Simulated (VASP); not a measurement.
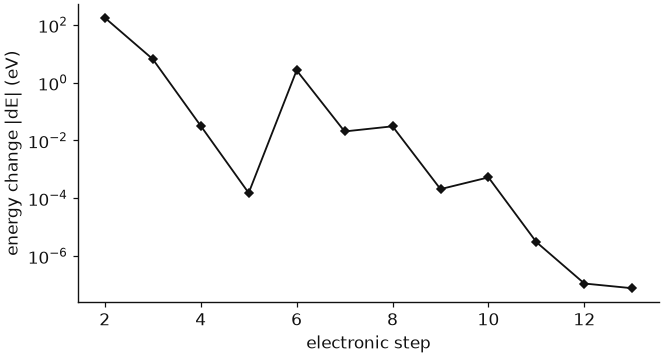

The plot shows the electronic steps of a calculation: energy change |dE|.

MgF2 (6 atoms in the cell), run with VASP.

INCAR
```
ENCUT = 520.000000
SIGMA = 0.020000
EDIFF = 1.00e-07
GGA = PE
PREC = Accurate
IBRION = -1
ISIF = 2
ISMEAR = -1
NSW = 0
LASPH = .TRUE.
LCHARG = .FALSE.
LWAVE = .FALSE.
LREAL = .FALSE.
NBANDS = 28
NELM = 67
```

KPOINTS
```
KPOINTS created by Atomic Simulation Environment
0
Gamma
6 6 8
0 0 0
```

POSCAR
```
Mg F
 1.0000000000000000
     4.4833555148000004    0.0000000000000000    0.0000000000000000
     0.0000000000000000    4.4833555148000004    0.0000000000000000
     0.0000000000000000    0.0000000000000000    3.1100508258000001
 Mg  F
   2   4
Cartesian
  0.0000000000000000 -0.0000000000000000  0.0000000000000000
  2.2416777574000002  2.2416777574000002  1.5550254129000001
  1.3624453898285735  1.3624453898285735  0.0000000000000000
  0.8792323675714269  3.6041231472285737  1.5550254129000001
  3.6041231472285737  0.8792323675714269  1.5550254129000001
  3.1209101249714268  3.1209101249714268  0.0000000000000000
```

> How did this run end?

The run converged; it took 13 steps. The energy change falls unevenly and jumps up by a factor of two or more twice on the way down, most sharply at step 6 (by about 4 orders of magnitude). The jump at step 6 comes where the charge density, held fixed for the first 5 steps, starts to be updated.

> Read the energy change at the first and at the last step drawn.

It starts near 200 and ends near 8 × 10⁻⁸ eV.

Timing: the VASP run behind this (6 atoms in its input) took 46 s of wall time on one MPI rank of Intel Xeon Platinum 8488C. Command: `mpirun -np 1 vasp_std`. The host was shared with other jobs, which can slow a run.
